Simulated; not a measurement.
System: FeCo$_{3}$, space group P-6m2 (No. 187), 4 atoms in the cell.

Space group P-6m2 (No. 187). a = 2.496 Å, b = 2.496 Å, c = 8.217 Å, α = 90.00°, β = 90.00°, γ = 120.00°
```json
{"atom": "Fe", "site": "1c", "symmetry": "-6m2", "x": "0.3333", "y": "0.6667", "z": "0.0000"}
{"atom": "Co", "site": "1d", "symmetry": "-6m2", "x": "0.3333", "y": "0.6667", "z": "0.5000"}
{"atom": "Co", "site": "2i", "symmetry": "3m.", "x": "0.6667", "y": "0.3333", "z": "0.2556"}
```

Computed with an electronic-structure code: DFT PBE, scalar-relativistic, plane waves, PAW, spin-polarised, 24×24×6 k mesh, 420 eV cutoff.

What does the calculation give for the electronic structure? The path is Γ–M–K–Γ–A–L–H–A|L–M|H–K.

A metal: bands cross the Fermi level along this path. At K the nearest levels lie 0.18 eV below and 0.10 eV above the Fermi level. The density of states at the Fermi level isn't well fixed here: it changes fast, and within 0.3 eV it runs from 2.9 to 6.4 per eV and cell. By projected weight, the states within 0.3 eV of the Fermi level are Co (70 %) and Fe (30 %).

The structure is an invented one, so it need not be a known or stable phase.

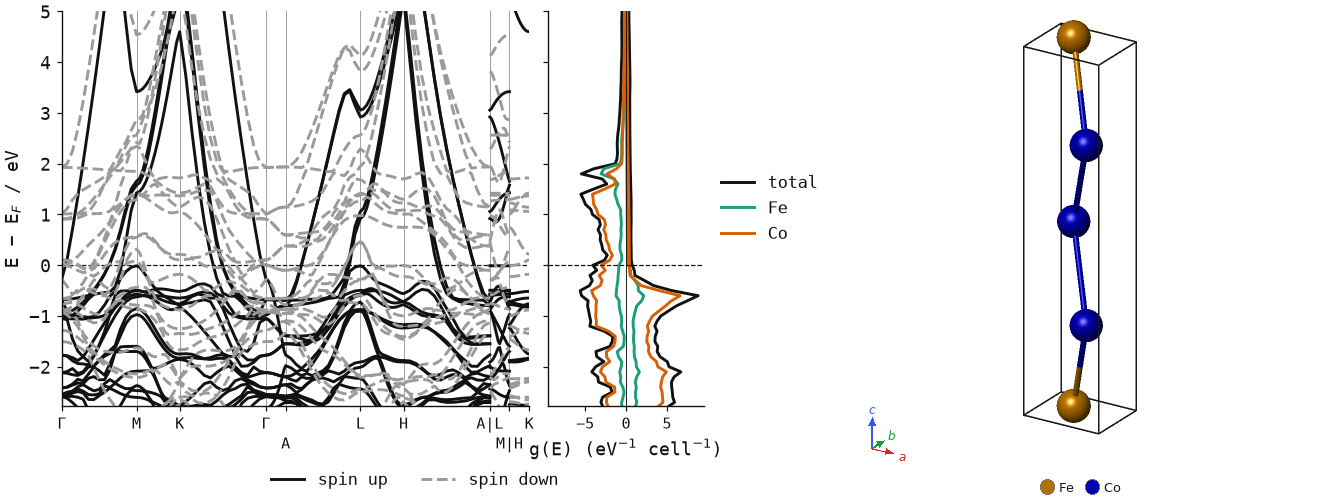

Band structure and density of states, beside the structure. Energies are counted from the Fermi level. The partial curves are projected on Löwdin-orthogonalised atomic shells. Spin-down states are drawn negative.

The run behind this (4 atoms in its input, 2 SCF iterations) took 74 s on 4 threads of Intel Xeon at 2.7 GHz, with a peak memory of 0.98 GiB. Command: `dft run input.yaml --threads 4 --pin off --max-ram 8192MiB --backend cpu --events-out ev --progress --plain --runs-dir out`. The host was shared, and the program was a development build.
